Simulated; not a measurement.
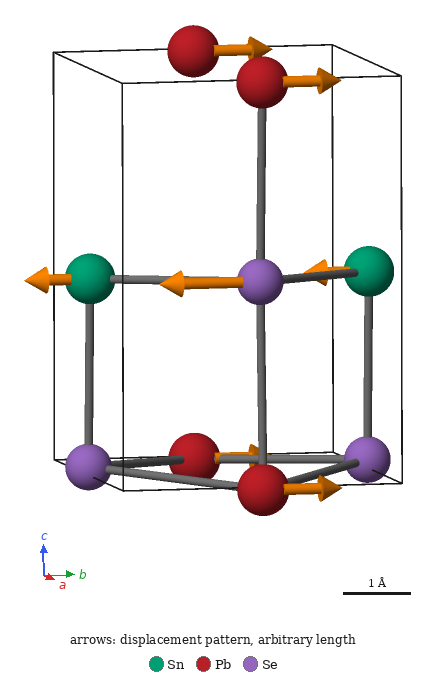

The lowest optical mode of solid SnPbSe₂ (a generated structure), space group Pm (No. 6), at the zone centre. Displacements are drawn as orange arrows; their common scale and sign are arbitrary. Style: ball-and-stick. Shown: the cell of the calculation, slightly off an axis.

These are results of DFT PBE, scalar-relativistic, plane waves, PAW, not measurements. Set-up: plane-wave cutoff 420 eV; k-point mesh 8 × 8 × 6; occupations gaussian; smearing width 0.01 eV; no spin polarisation.

Frequencies are those without the non-analytic (LO–TO) term.

**Is this crystal at a minimum with respect to the drawn distortion?**

Yes: this softest mode has a real frequency, and so have all others here. That speaks for this wave vector alone: the rest of the zone isn't judged here. This is the A″ mode at 38 cm⁻¹, the lowest optical level, infrared- and Raman-active by symmetry. The Se (1a) atoms hardly move; the Se (1b) and Sn sublattices move against the Pb sublattice, along b; the kinetic energy is shared as Pb 47 %, Se 36 %, Sn 17 %.

Run time: the PBE phonon run behind this took 21 min of wall time on one thread of Intel Xeon 6975P-C (Granite Rapids), with a peak memory of 1.7 GiB. Command: `dft run input.yaml --threads 1 --pin off --max-ram 3072MiB --backend cpu --events-out ev --progress --plain --runs-dir out`. The host was shared, so the time is rough. The program was a development build.
